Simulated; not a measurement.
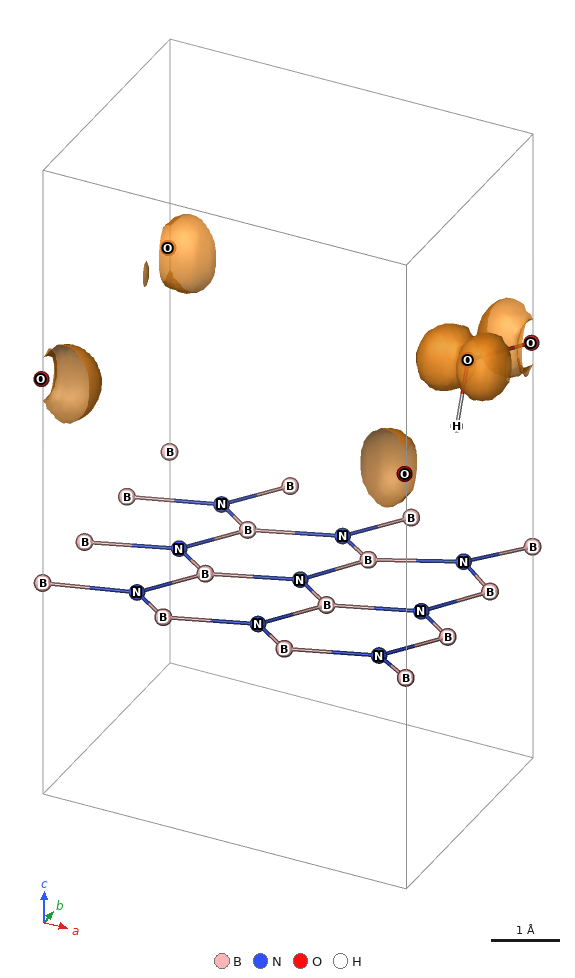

Figure. B9HN9O2 (slab). Isosurface of the spin density at +0.1 e/Å³ (orange), seen slightly off an axis. Sticks mark near contacts.

Spin-polarised.

Level of theory: DFT PBE, scalar-relativistic, plane waves, PAW.

### Which atoms carry the moments, and with what signs?

The largest spin moments sit on O: +0.4 μB in one cell of 21 atoms, with smaller moments on other sites: O (up to +0.13 μB): with much of the spin spread outside that site. The cell of the calculation (21 atoms) carries 1.0 μB of net spin moment.

Time and hardware: the PBE relaxation behind this took 2.4 min of wall time on 2 threads of Intel Xeon 6975P-C (Granite Rapids). Shared host; development build.
